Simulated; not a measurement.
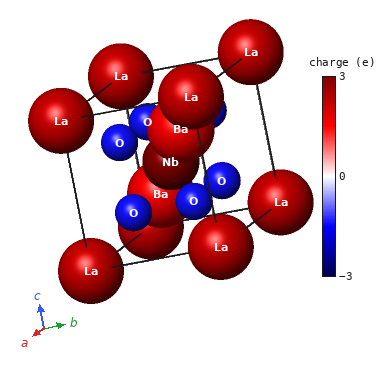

Spheres-only model, viewed slightly off an axis. Thin lines show the simulation cell, with boundary atoms drawn in all their periodic places. The atoms of this Ba2LaNbO6 cell are coloured by their Bader charge.

Level of theory and settings: DFT, PAW plane waves, PBE0, E_cut = 420 eV, a 2×2×2 k-point grid, Fermi-Dirac smearing of 0.1 eV, no spin polarisation.

Q: Which atoms are positive and which negative?

A: Most positive: Nb; most negative: O. Charges: about Ba +1.6 e; La +2.1 e; Nb +2.9 e; O -1.4 e. The transfer is large, as in an ionic solid.

The geometry is that of a generated cell, made by putting these elements into a known structure type (the compound may or may not exist in this form), without relaxation. An electronic-structure calculation with the program was run on it.

At this level of theory the cell isn't at rest (compressed, at 8 GPa and force components up to 1.4 eV/Å), so its distances can differ from those at equilibrium, the more so the softer the solid.

Time and hardware: the run behind this (10 atoms in its input) took 99 s of wall time on 2 threads (processor not recorded). The program was a development build.
